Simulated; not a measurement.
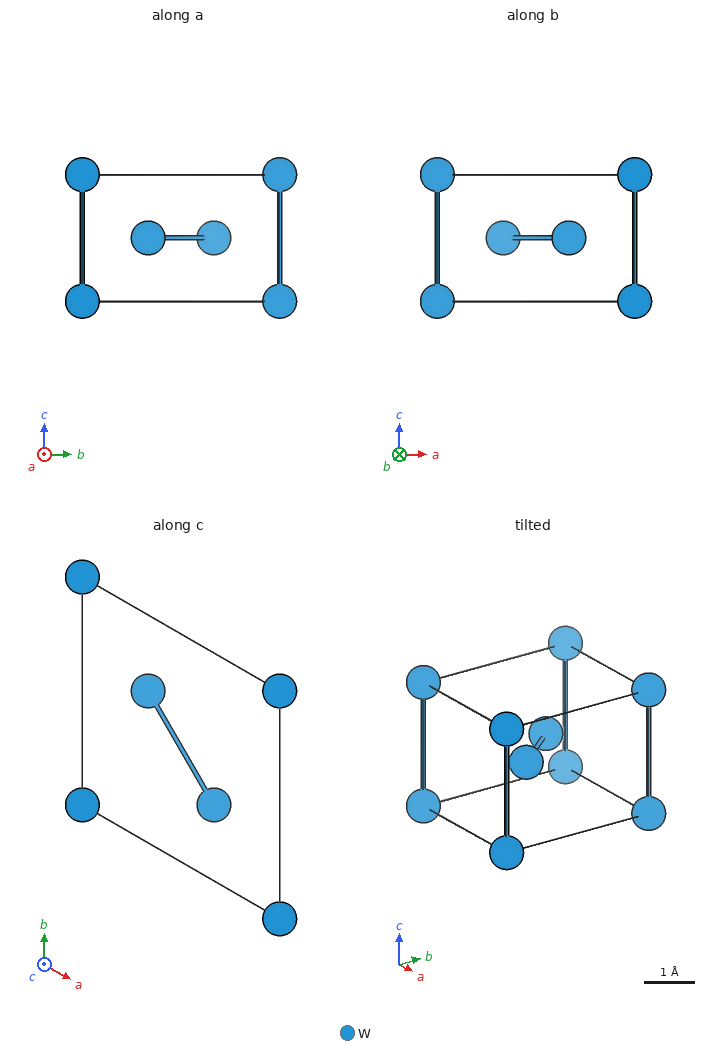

Ball-and-stick drawing of the structure, looking along the a axis, along the b axis, along the c axis and slightly off an axis. The edges of the conventional unit cell are marked.

Lattice parameters: a = 4.6135 Å, b = 4.6135 Å, c = 2.5656 Å, α = 90.000°, β = 90.000°, γ = 120.000°.

Q: Give the structure in the form of a CIF in P1 with every atom of the cell.

A:
```cif
data_structure
_symmetry_space_group_name_H-M 'P 1'
_symmetry_Int_Tables_number 1
_cell_length_a 4.6135
_cell_length_b 4.6135
_cell_length_c 2.5656
_cell_angle_alpha 90.000
_cell_angle_beta 90.000
_cell_angle_gamma 120.000
_cell_volume 47.29
loop_
_atom_site_label
_atom_site_type_symbol
_atom_site_fract_x
_atom_site_fract_y
_atom_site_fract_z
_atom_site_occupancy
W1 W 0.0000 0.0000 0.0000 1
W2 W 0.3333 0.6667 0.5000 1
W3 W 0.6667 0.3333 0.5000 1
```

It goes back to a structure type filled with this element by a generator (whether the element takes this form wasn't checked). A relaxation with DFT, LDA (PW92), plane waves (420 eV) with PAW, scalar-relativistic gave the geometry drawn.

The run behind this (3 atoms in its input) needed 13 s (wall time) on 2 threads (processor not recorded). The program was a development build.
